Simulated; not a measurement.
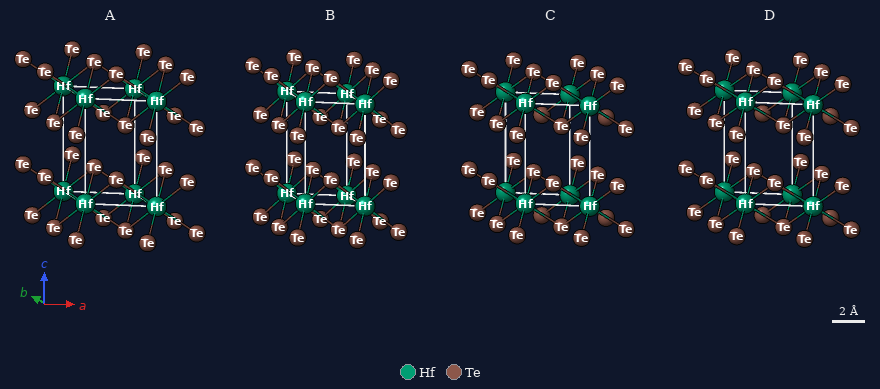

4 geometries from one relaxation of solid HfTe₂ (built on the 1T (CdI2) bulk type), in shuffled order. The picture is a ball-and-stick view of the cell of the calculation, seen slightly off an axis.

The calculation used an electronic-structure code, DFT, PBE-D3(BJ), plane waves, PAW. Settings: plane-wave cutoff 420 eV; k-point mesh 6 × 6 × 4; occupations fermi dirac; smearing width 0.02 eV; no spin polarisation; cell and atoms relaxed; force threshold 0.005 eV/Å.

Put them in the order of the run, from the start to the converged end.

Answer. A, D, C, B. They are steps 0, 1, 2, 7, at +2.313 eV per cell of the calculation, +0.776 eV per cell of the calculation, +0.272 eV per cell of the calculation relative to the last. Over 6 accepted moves (7 points after the start) the energy falls by 2.313 eV per cell of the calculation. The largest force component goes from 1.9 to 0.0019 eV/Å. Pressure: −11.96 GPa at the start and −0.03 GPa at the end. At 1 point the geometry stayed and the basis and grid were re-selected for the new cell (energy shift of 2.9 meV per cell of the calculation at most each time). The largest moves relative to the cell, 0.038 Å, are those of Te atoms. Hf stays in place. Cell: a = b 4.646 → 3.890 Å (−16.3 %), c 6.809 → 6.596 Å (−3.1 %). Volume −32.1 %. Some distances before and after: Hf–Te 3.280 → 2.873 Å. Bond angles that change, for instance: Te–Hf–Te 89.8° → 94.8°, Te–Hf–Te 90.2° → 85.2°, Hf–Te–Hf 90.2° → 85.2°. The space group stays P-3m1 (No. 164).

Cost: the PBE-D3(BJ) relaxation behind this (3 atoms in its input) needed 15 s on 4 threads of Arm Neoverse V1, with a peak memory of 0.51 GiB. The command was `dft run input.yaml --threads 4 --pin off --max-ram 7372MiB --backend cpu --events-out ev --progress --plain --runs-dir out`. The host was shared with other jobs. The program was a development build.
